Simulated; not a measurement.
# Calculations on Si$_{23}$O$_{48}$

## 1. Relaxation

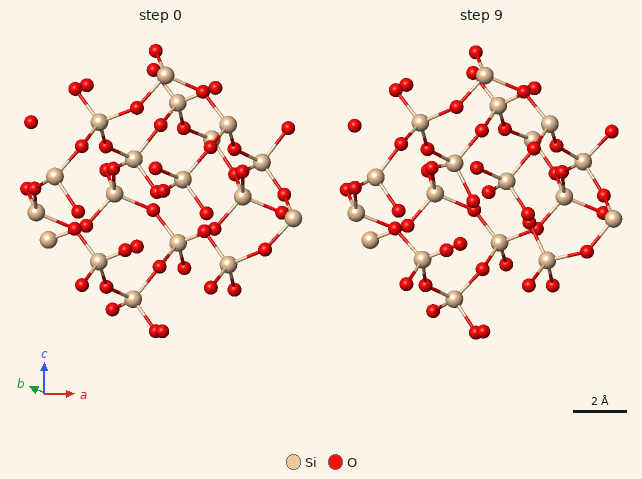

The structure of a defect cell of composition Si$_{23}$O$_{48}$ (cell charge −1) before (left) and after (right) a relaxation, at one scale.

A ball-and-stick model of the atoms within 5.8 Å of the atom that moves most (axes of the cell of the calculation (origin shifted)), seen slightly off an axis.

The calculation used an electronic-structure code, DFT, PBEsol, PAW, plane waves. Settings: plane-wave cutoff 420 eV; k-point mesh 1 × 1 × 1; mesh shifted by (0.25, 0.25, 0.25); collinear spin; atoms relaxed in a fixed cell; force threshold 0.03 eV/Å; at most 80 steps.

### Summarise the run.

The energy falls by 1.889 eV per cell of the calculation in 9 geometry steps. Largest force component: 3.1 eV/Å at the start, 0.0095 eV/Å at the end. An O atom moves most: 0.44 Å along [−1 1 −3]. Largest moves by element: O 0.44 Å, Si 0.20 Å. The cell stays as it was. Some distances before and after: O–Si 1.565 → 1.646 Å, O–Si 1.695 → 1.623 Å, O–Si 1.679 → 1.609 Å, O–Si 1.563 → 1.624 Å. Bond angles that change, for instance: Si–O–Si 143.7° → 133.5°, Si–O–Si 143.0° → 133.3°, Si–O–Si 147.8° → 140.0°. The run took 4.2 min on 7 threads of Arm Neoverse-V2, peak memory 2.9 GiB.

Limits of the set-up: the cell is charged, on a uniform background, and energies carry no finite-size correction.

## 2. Relaxation

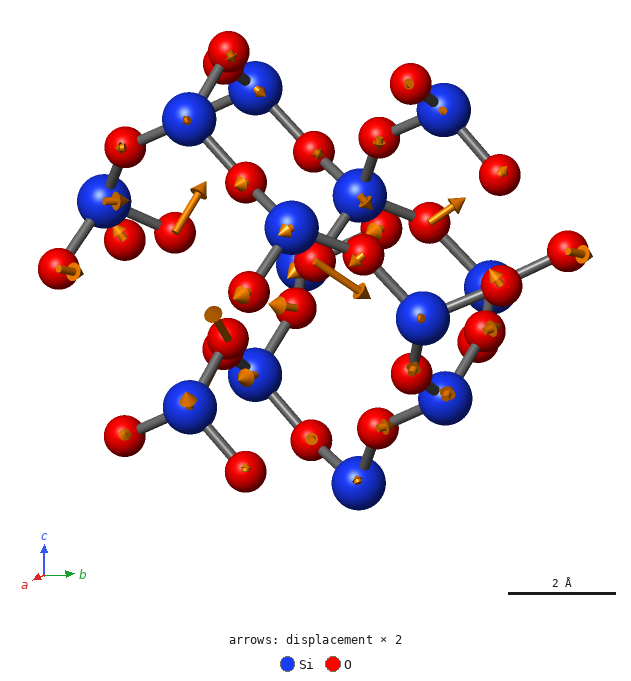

A relaxation of a defect cell of composition Si23O48 (cell charge −3). The starting structure is drawn; orange arrows show the displacements, magnified 2 times.

A ball-and-stick model of the atoms within 5.0 Å of the atom that moves most (axes of the cell of the calculation (origin shifted)), seen slightly off an axis.

All numbers below come from an electronic-structure code, DFT, PBEsol, PAW, plane waves. Set-up: plane-wave cutoff 420 eV; k-point mesh 1 × 1 × 1; mesh shifted by (0.25, 0.25, 0.25); collinear spin; atoms relaxed in a fixed cell; force threshold 0.03 eV/Å; at most 80 steps.

> Which element moves most?

Oxygen: up to 0.70 Å, against 0.32 Å for silicon.

> What did the optimiser do to the structure, and how much energy did it gain?

The energy falls by 4.299 eV per cell of the calculation in 8 geometry steps. Largest force component: 6.2 eV/Å at the start, 0.013 eV/Å at the end. The forces were under the threshold at step 6 (counted from 0), but the run went on from there. An O atom moves most: 0.70 Å along [−1 3 −2]. Largest moves by element: O 0.70 Å, Si 0.32 Å. The cell stays as it was. Some distances before and after: O–Si 1.565 → 1.680 Å, O–Si 1.649 → 1.566 Å, O–Si 1.679 → 1.605 Å, O–Si 1.611 → 1.672 Å. Among the angles between lasting bonds that change: Si–O–Si 147.8° → 131.5°, Si–O–Si 143.0° → 127.3°, Si–O–Si 144.1° → 131.3°. Cost: 5.8 min on 7 threads of Arm Neoverse-V2, peak memory 2.9 GiB.

Limits of the set-up: the cell is charged, on a uniform background, and energies carry no finite-size correction.

## 3. Defect

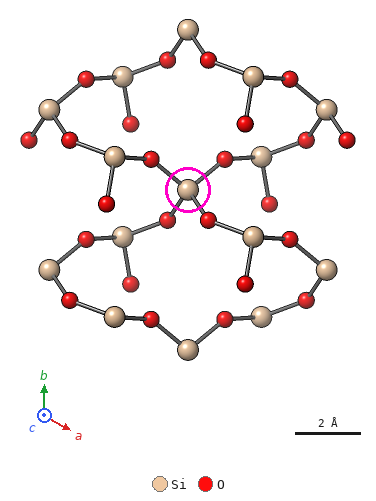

Perfect SiO₂. The picture is a ball-and-stick view of the atoms within 5.4 Å of one point, in a slice 5.0 Å thick across the line of sight, seen along the c axis.

These are results of an electronic-structure code, DFT, PBEsol, PAW, plane waves, not measurements. Settings: plane-wave cutoff 420 eV; k-point mesh 1 × 1 × 1; mesh shifted by (0.25, 0.25, 0.25); no spin polarisation. Fermi-Dirac smearing of 0.01 eV. A uniform background neutralises the charged cell. The axes drawn are those of the host's conventional cell.

A silicon atom is taken out (a vacancy) at the ringed place, in charge state −2. The supercell has 72 sites, and the atoms are relaxed at the host's cell.

> Predict the relaxed surroundings of the defect.

Around the empty Si site the host had 4 O at 1.61 to 1.63 Å; after relaxation the nearest atoms are 4 O at 1.74 to 1.89 Å. Of the host's atoms, an oxygen atom moves furthest from its site, by 0.49 Å.

The relaxed defect, seen from the same direction:

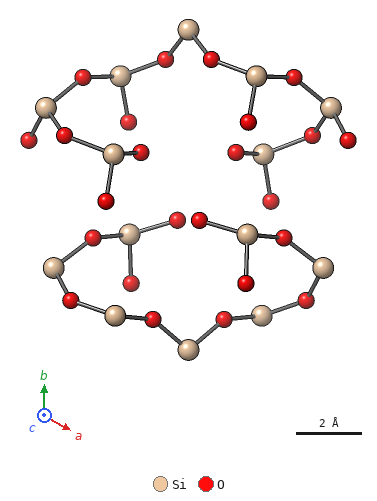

Limits of the set-up: the cell is charged, on a uniform background, and energies carry no finite-size correction.
